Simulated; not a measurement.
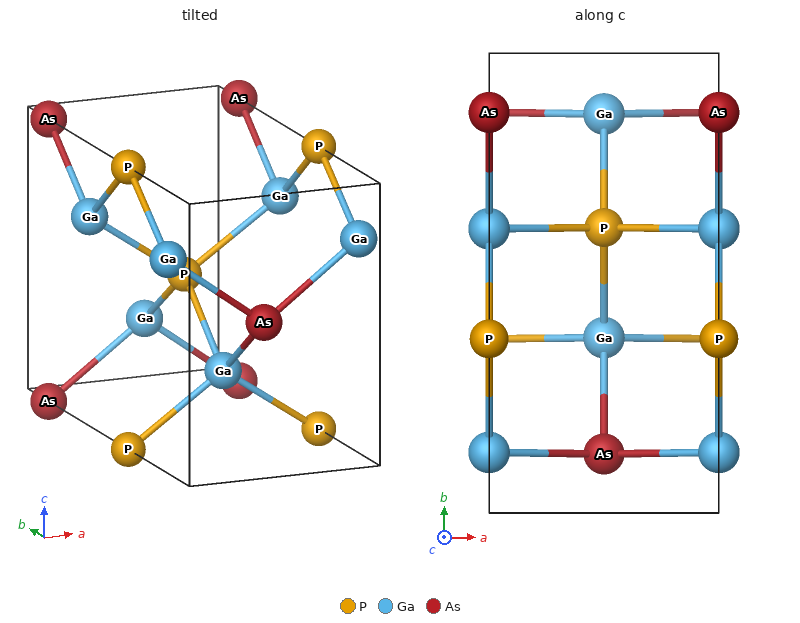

The image is a ball-and-stick drawing of a crystal, viewed slightly off an axis and along the c axis. The parallelepiped is the conventional unit cell.

Ga2AsP, space group Pmn2_1 (No. 31), a = 3.93 Å, b = 7.86 Å, c = 5.55 Å, α = 90.00°, β = 90.00°, γ = 90.00°.

Electronic-structure method: difference of finished runs, DFT, HSE06, plane waves, PAW. Parameters: wavefunction cutoff 420 eV.

Question: How large a gap does the method give, if there is one?

Answer: A semiconductor at this level, with a gap of 2.01 eV.

Origin of the cell: a structure type filled with these elements by a generator (whether the compound takes this form wasn't checked). Earlier steps of the study, as a rule a relaxation of our own, may have changed the cell and positions, so they can lie some per cent off the listed ones. The program was used for an electronic-structure calculation on it.
